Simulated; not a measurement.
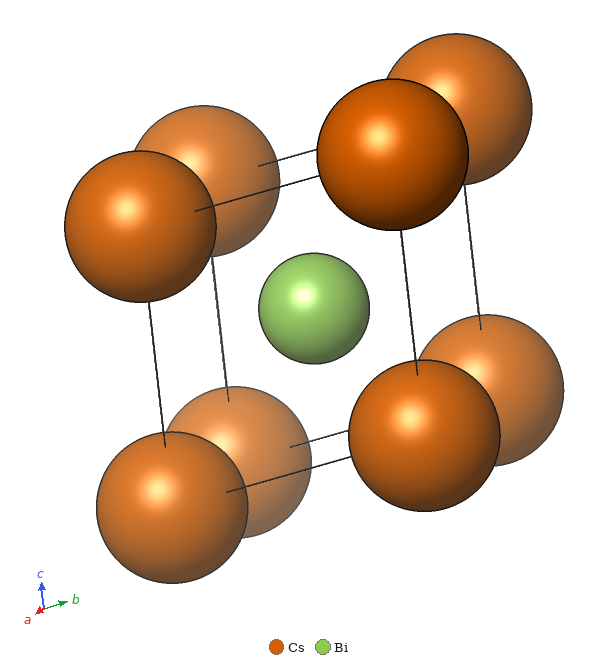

A spheres-only rendering, viewed slightly off an axis. The simulation cell is outlined; an atom on or near a face, edge or corner is repeated at each equivalent position.

This input was run:
```yaml
crystal:
  lattice:
    - [0.0, 3.541228, 3.541228]
    - [3.541228, 0.0, 3.541228]
    - [3.541228, 3.541228, 0.0]
  atoms:
    - { symbol: Cs, position: [0.0, 0.0, 0.0] }
    - { symbol: Bi, position: [0.5, 0.5, 0.5] }
kpoints:
  mp_grid: { grid: [3, 3, 3], shift: [0, 0, 0] }
magnetization:
  noncollinear: true
  spin_orbit: true
scf:
  occupations: { method: gaussian, width: 0.0293 }
hamiltonian:
  pseudopotentials: { kind: paw_fr }
  xc: hse06
basis:
  ecutwfc: 420
  fft_grid_basis: typed
output:
  forces: true
  stress: true
  eigenvalues: true
  bader: true
  populations: true
  elf: true
  write_potential: true
  volumetric_format: npy
  dos:
    e_range: [-12, 8]
    de: 0.05
    projected: { site_lists: { Bi: [Bi], Cs: [Cs] } }
    method: { smearing: { sigma: 0.1, scheme: gaussian } }
```

Setup: unnamed code, DFT, PAW plane waves, HSE06, spin-orbit; E_cut = 420 eV, a 3×3×3 grid in reciprocal space, Gaussian smearing of 0.029 eV, no moments seeded, so the run stays non-magnetic, spinor wavefunctions.

What are the atomic charges by Bader's partition?

Answer. Cs +0.57 e; Bi -0.57 e.

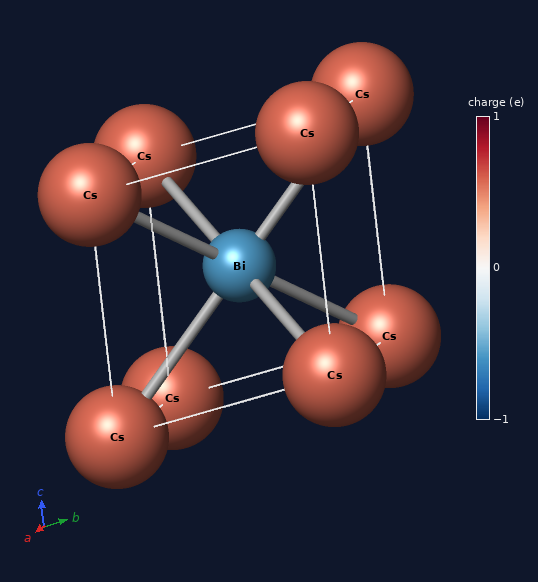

The atoms coloured by those charges.

Origin: a generated cell, made by putting these elements into a known structure type (the compound may or may not exist in this form); unrelaxed. A calculation with the program used it as input.

At this level of theory the cell isn't at rest (compressed, at 6 GPa), so its distances can differ from those at equilibrium, the more so the softer the solid.

Cost: the run behind this (2 atoms in its input) took 69 s of wall time on 2 threads (processor not recorded). The program was a development build.
